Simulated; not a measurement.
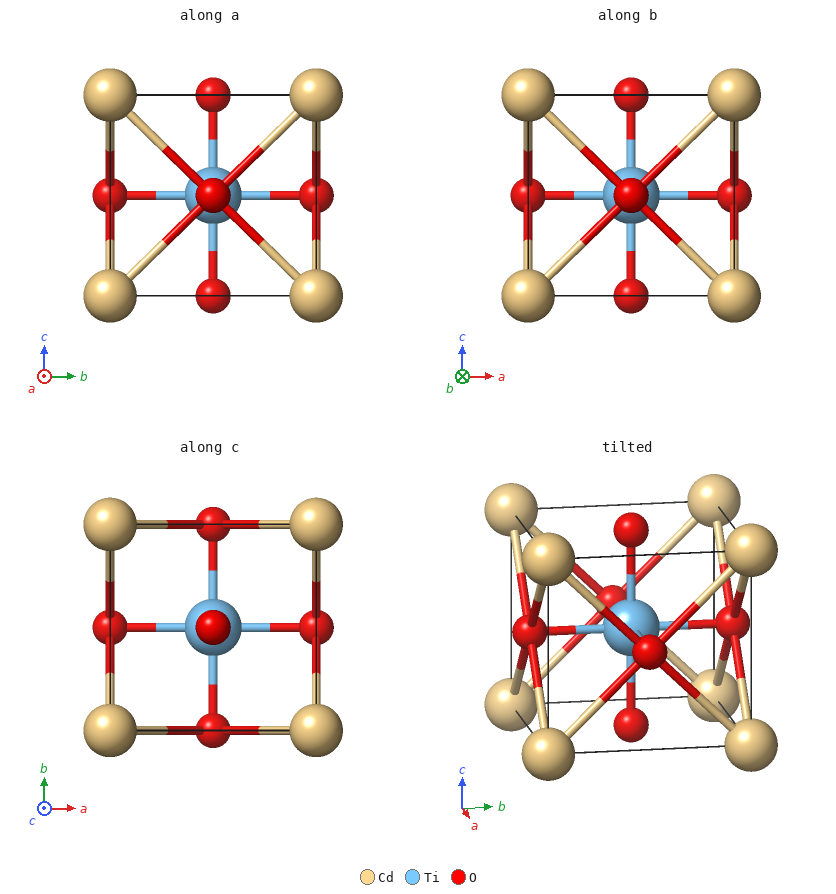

View along the a axis, along the b axis, along the c axis and slightly off an axis, drawn as a ball-and-stick model. The edges of the unit cell are marked.

Lattice parameters: a = 3.901 Å, b = 3.901 Å, c = 3.802 Å, α = 90.00°, β = 90.00°, γ = 90.00°. Put a along x and b in the xy plane.

**Express the structure as a POSCAR file.**

```
Cd Ti O
1.0
     3.901    0.000    0.000
     0.000    3.901    0.000
     0.000    0.000    3.802
Cd Ti O
1 1 3
Direct
  0.0000 0.0000 0.0000
  0.5000 0.5000 0.5000
  0.5000 0.5000 0.0000
  0.5000 0.0000 0.5000
  0.0000 0.5000 0.5000
```

The structure comes from a structure type filled with these elements by a generator (whether the compound takes this form wasn't checked). The cell was then strained or its atoms displaced on purpose. An electronic-structure calculation with the program was run on it.

The PBE single point behind this (5 atoms in its input) took 4.6 s of wall time on 2 threads of Arm Neoverse N1, with a peak memory of 0.37 GiB. The host was shared with other jobs. The program was a development build.
